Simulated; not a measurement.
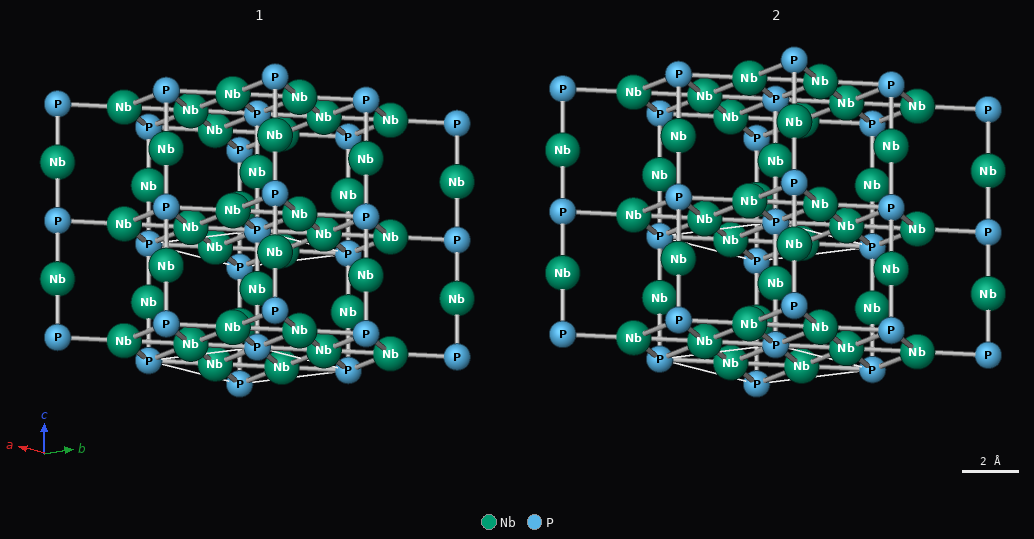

Two geometries of solid Nb3P (built on the Li3N type) (coarse preliminary run), drawn at one scale. One is the start of a relaxation, the other its converged end. Style: ball-and-stick. Shown: the cell of the calculation, repeated 2 × 2 × 2 with one cell outlined, from a free direction.

Theory: DFT r2SCAN, scalar-relativistic, plane waves, PAW. (plane-wave cutoff 500 eV; k-point mesh 6 × 6 × 4; occupations gaussian; smearing width 0.1 eV; no spin polarisation; cell and atoms relaxed; force threshold 0.04 eV/Å; at most 70 steps)

**Which of the two is the end point?**

Structure 2 is the relaxed one. Case: Li3N type (P6/mmm, No. 191). After 3 accepted moves (4 points after the start) the energy has fallen by 325 meV per atom. All forces vanish by symmetry, so only the cell relaxes. The pressure goes from 35.96 to 0.10 GPa. The SCF was repeated once at an unchanged geometry on a basis and grid sized afresh for the cell, which shifted the energy by 1.5 meV per atom at most. No atom moves by more than 0.005 Å relative to the cell. Cell: a = b 4.212 → 4.487 Å (+6.5 %), c 4.445 → 4.675 Å (+5.2 %). Volume +19.4 %. Near-neighbour distances that change, for instance: Nb–P 2.432 → 2.591 Å, Nb–Nb 2.432 → 2.591 Å, Nb–P 2.222 → 2.337 Å. The space group stays P6/mmm (No. 191).

The r2SCAN cell relaxation behind this (4 atoms in its input) took 44 s on one thread of Arm Neoverse V1, with a peak memory of 0.57 GiB. The command was `dft run input.yaml --threads 1 --pin off --max-ram 3072MiB --backend cpu --events-out ev --progress --plain --runs-dir out`. The host was shared, and the program was a development build.
